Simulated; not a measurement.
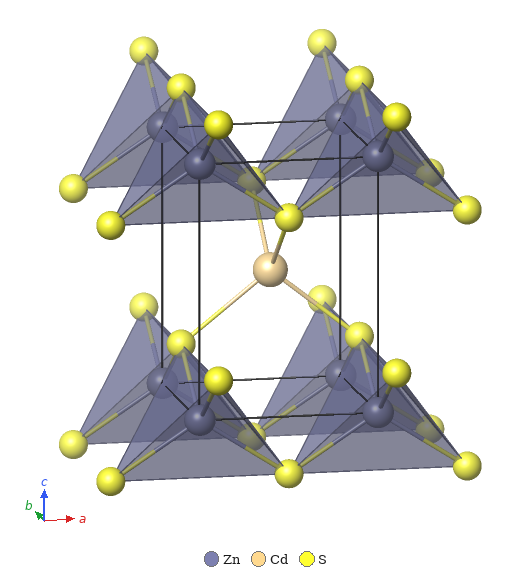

We look at a polyhedral model of the crystal slightly off an axis. Atoms at the boundary of the conventional unit cell (the box) are drawn once for each face, edge or corner they touch. Some atoms of the next cells are drawn as well.

ZnCdS2, space group P-4m2 (No. 115), a = 3.996 Å, b = 3.996 Å, c = 5.744 Å, α = 90.00°, β = 90.00°, γ = 90.00°. The initial geometry was a structure type filled with these elements by a generator (whether the compound takes this form wasn't checked). Earlier steps of the study may have refined or changed the cell and positions. It went into a calculation with the program.

This one geometry was computed with an electronic-structure code (DFT, plane waves, PAW) at three levels of theory: PBE, HSE06 and LDA.

Question: Which level gives the highest pressure at this volume, and what does that say about its equilibrium volume?

Answer: Highest: PBE (0.0 GPa), which points to the largest equilibrium volume. Lowest, with the smallest volume: LDA (-5.4 GPa). Levels within 0.5 GPa of each other can't be told apart.

Question: How does the band gap change with the level of theory?

Answer: LDA: a gap of 1.10 eV, direct; PBE: a gap of 1.37 eV, direct; HSE06: a gap of 2.46 eV, direct.

Question: Collect the results in a table.

Answer:
| level | cutoff (eV) | k-mesh of the run's cell | gap (eV) | pressure (GPa) |
| --- | --- | --- | --- | --- |
| PBE | 420 | 8×8×6 | 1.37 | 0.0 |
| HSE06 | 420 | 6×6×4 | 2.46 | -1.0 |
| LDA | 420 | 8×8×6 | 1.10 | -5.4 |

Gaps are taken on the k-mesh, the band path or extra points of each run.

Wall time of the runs with 4 atoms in the input: LDA single point, 63 s; PBE single point, 64 s; HSE06 single point, 14 min. They ran on one thread of Intel Xeon Platinum 8488C (Sapphire Rapids). Launch command: `dft run input.yaml --threads 1 --pin off --max-ram 2560MiB --backend cpu --events-out ev --progress --plain --runs-dir out`. The times give a sense of scale, and aren't a controlled comparison. The hosts were shared with other jobs. The program was a development build.
